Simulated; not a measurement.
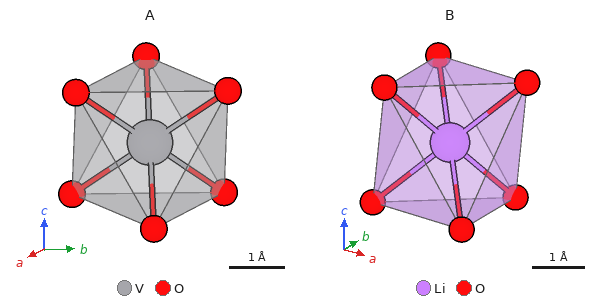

Coordination polyhedra in LiVO2 (P-3m1). The shape measure S (0 to 100) is the computed least-squares distance from an ideal polyhedron; S = 0 means ideal. Source: the geometry relaxed (final pressure about -3 GPa) with the program, DFT, PAW plane waves, pbe; the starting structure was generated, so it need not be a known form of this composition.

### Which coordination does each panel show?

A. VO6: an essentially ideal octahedron (coordination number 6, S = 0.05; next best trigonal prism, S = 16.2); mean bond 2.02 Å.
B. LiO6: a slightly distorted octahedron (coordination number 6, S = 0.62; next best trigonal prism, S = 15.0); mean bond 2.12 Å.

Cost: the run behind this (4 atoms in its input) took 12 s (wall time) on 2 threads of Intel Xeon 6975P-C (Granite Rapids). The host was shared, so the time is rough. The program was a development build.
